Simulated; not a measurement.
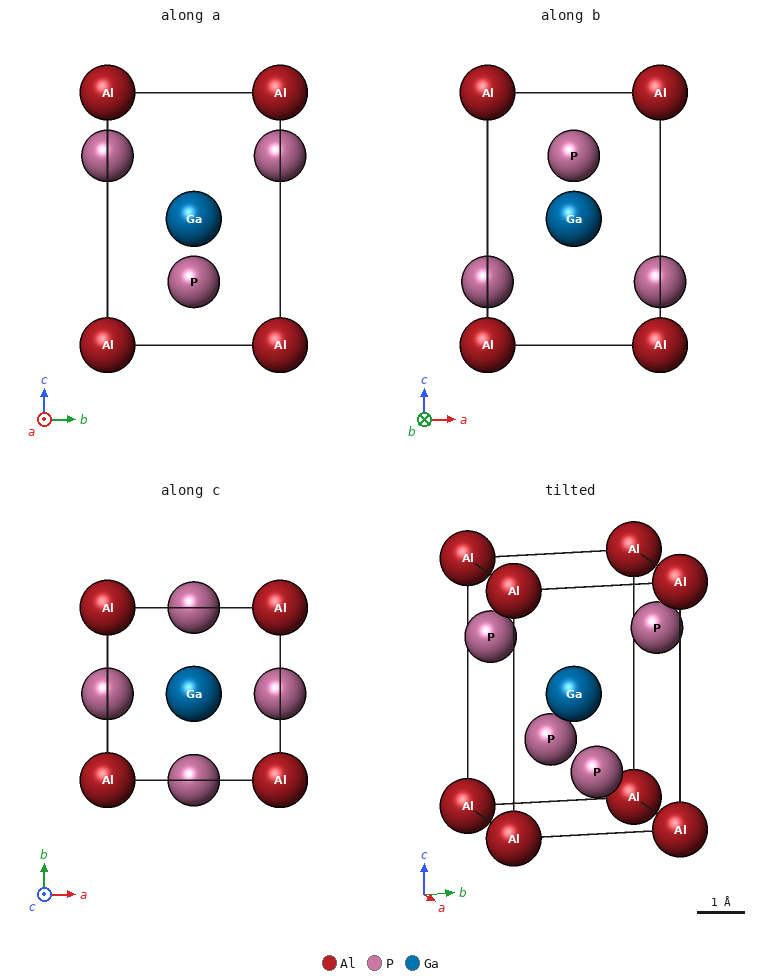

Structure drawing (spheres-only), viewed along the a axis, along the b axis, along the c axis and slightly off an axis. The box is the conventional unit cell; atoms on or close to its faces, edges and corners are drawn wherever they repeat.

Lattice parameters: a = 3.7290 Å, b = 3.7290 Å, c = 5.4587 Å, α = 90.000°, β = 90.000°, γ = 90.000°.

**Write down what is shown as a CIF with its space group and independent sites.**

```cif
data_structure
_symmetry_space_group_name_H-M 'P -4 m 2'
_symmetry_Int_Tables_number 115
_cell_length_a 3.7290
_cell_length_b 3.7290
_cell_length_c 5.4587
_cell_angle_alpha 90.000
_cell_angle_beta 90.000
_cell_angle_gamma 90.000
_cell_volume 75.91
loop_
_atom_site_label
_atom_site_type_symbol
_atom_site_symmetry_multiplicity
_atom_site_Wyckoff_symbol
_atom_site_fract_x
_atom_site_fract_y
_atom_site_fract_z
_atom_site_occupancy
Al1 Al 1 a 0.0000 0.0000 0.0000 1
P1 P 2 g 0.0000 0.5000 0.2505 1
Ga1 Ga 1 c 0.5000 0.5000 0.5000 1
```

Provenance: a structure type filled with these elements by a generator (whether the compound takes this form wasn't checked). The cell was then strained or its atoms displaced on purpose. The program was used for an electronic-structure calculation on it.

At this level of theory the cell isn't at rest (compressed, at 8 GPa), so its distances can differ from those at equilibrium, the more so the softer the solid.

Run time: the r2SCAN single point behind this (4 atoms in its input) needed 5.5 s of wall time on 4 threads (processor not recorded). The program was a development build.
